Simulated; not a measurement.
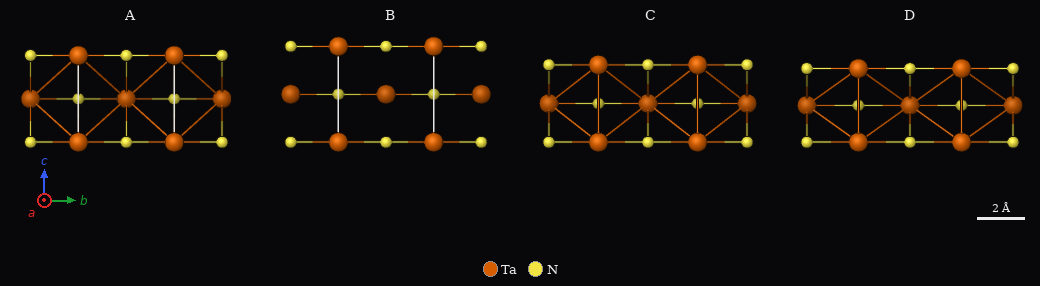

4 geometries from one relaxation of solid TaN (a generated structure, set up in Immm) (coarse preliminary run), in shuffled order. The picture is a ball-and-stick view of the conventional cell (2 times the calculation's cell), seen along the a axis. Lengths and directions refer to the drawn axes.

Method: DFT PBE, scalar-relativistic, plane waves, PAW. Settings: plane-wave cutoff 420 eV; k-point mesh 6 × 6 × 6; occupations gaussian; smearing width 0.1 eV; no spin polarisation; cell and atoms relaxed; force threshold 0.04 eV/Å; at most 70 steps.

Question: Put them in the order of the run, from the start to the converged end.

Answer: B, A, C, D. They are steps 0, 2, 4, 10, at +2.524 eV per cell of the calculation, +1.346 eV per cell of the calculation, +0.192 eV per cell of the calculation relative to the last. Over 8 accepted moves (10 points after the start) the energy falls by 2.524 eV per cell of the calculation. All forces vanish by symmetry, so only the cell relaxes. The pressure goes from −23.07 to 0.12 GPa. The SCF was repeated twice at an unchanged geometry on a basis and grid sized afresh for the cell, which shifted the energy by 1.7 meV per cell of the calculation at most. No atom moves by more than 0.005 Å relative to the cell. The drawn cell changes as follows: a 3.984 → 3.094 Å (−22.3 %), b 4.081 → 4.418 Å (+8.3 %), c 4.106 → 3.156 Å (−23.1 %); the volume changes by −35.4 %. Near-neighbour distances that change, for instance: Ta–Ta 4.106 → 3.156 Å, Ta–Ta 3.984 → 3.094 Å, N–Ta 2.861 → 2.210 Å, Ta–Ta 3.514 → 3.124 Å. New near contacts form, among them: N–Ta (2.86 → 2.21 Å). The space group, which depends on the tolerance, stays Immm (No. 71).

A run of the PBE cell relaxation behind this (2 atoms in its input) took 15 s of wall time on one thread of Arm Neoverse V1, with a peak memory of 0.3 GiB. Launch command: `dft run input.yaml --threads 1 --pin off --max-ram 2560MiB --backend cpu --events-out ev --progress --plain --runs-dir out`. The host was shared, and the program was a development build.
